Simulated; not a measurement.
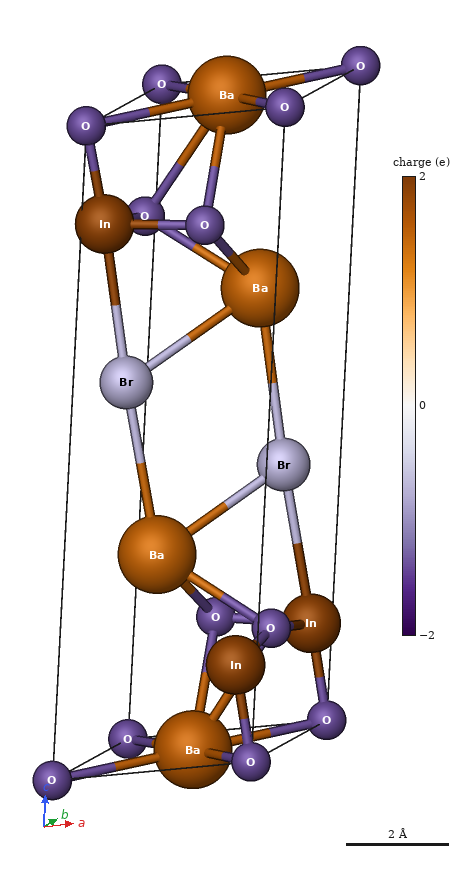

A ball-and-stick rendering, viewed slightly off an axis. Atoms at the boundary of the simulation cell (the box) are drawn once for each face, edge or corner they touch. The atoms of this Ba3In2Br2O5 cell are coloured by their Bader charge.

Calculation details: DFT, PAW plane waves, r2SCAN; a kinetic-energy cutoff of 500 eV, k-mesh 4×4×2, Fermi-Dirac smearing of 0.1 eV, no spin polarisation.

Who donates electrons here and who accepts them?

Most positive: In; most negative: O. Charges: about Ba +1.5 to +1.6 e; In +1.9 e; Br -0.8 e; O -1.4 e.

Shown is a generated cell, made by putting these elements into a known structure type (the compound may or may not exist in this form), with the atoms shaken, as it stood before any relaxation. A calculation with the program used it as input.

At this level of theory the cell isn't at rest (compressed, at 8 GPa and force components up to 2.8 eV/Å), so its distances can differ from those at equilibrium, the more so the softer the solid.

Run time: the run behind this (12 atoms in its input) took 3.1 min (wall time) on one thread (processor not recorded). The program was a development build.
